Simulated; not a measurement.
System: rocksalt ZnO, space group Fm-3m (No. 225), 2 atoms in the primitive cell, relaxed with r2SCAN.

```xyz
2
Lattice="0.0000 2.1338 2.1338 2.1338 0.0000 2.1338 2.1338 2.1338 0.0000" Properties=species:S:1:pos:R:3 pbc="T T T"
Zn    0.0000    0.0000    0.0000
O     2.1338    2.1338    2.1338
```

PBE, built-in PAW set, no spin polarisation, no spin-orbit coupling, 10×10×10 k mesh, 420 eV cutoff, Fermi-Dirac smearing of 0.02 eV.

What will the band structure look like? The path is Γ–X–U|K–Γ–L–W–X.

A semiconductor. The gap along this path is 0.95 eV and indirect, from the valence-band top at L to the conduction-band bottom at Γ; the smallest direct gap is 2.35 eV, at Γ. Two bands meet at the valence-band top at L: it is doubly degenerate (spin aside). The top valence band spans 2.8 eV and the lowest conduction band 6.9 eV. The direct gaps are 5.46 eV at L, 2.35 eV at Γ and 9.07 eV at W.

LDA, GGA and most meta-GGA functionals understate gaps. The cell is at 8 GPa in this functional. The usual form of ZnO is wurtzite.

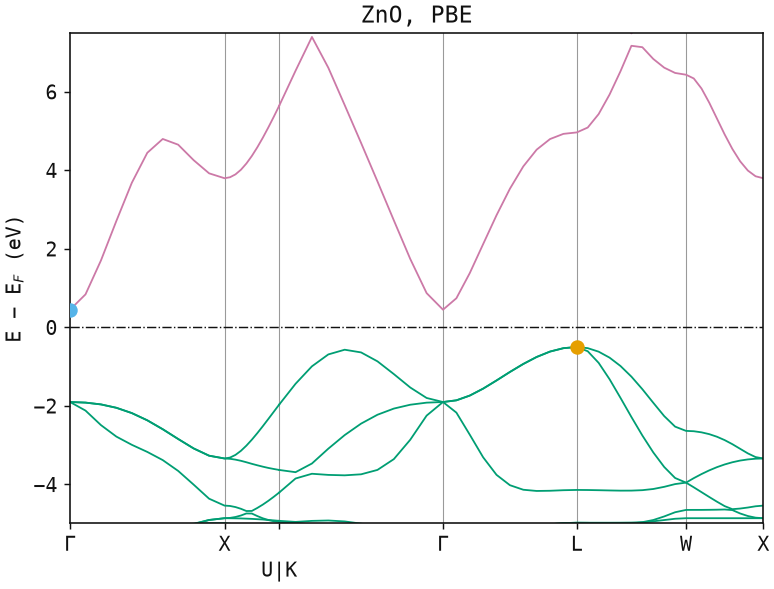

Band structure. Energies are counted from the Fermi level.

Time and hardware: the PBE band structure behind this (2 atoms in its input) took 1.6 s of wall time on 2 threads (processor not recorded). The command was `dft run input.yaml --threads 2 --pin off --max-ram 2211MiB --backend cpu --events-out ev --progress --plain --runs-dir out`. The program was a development build.
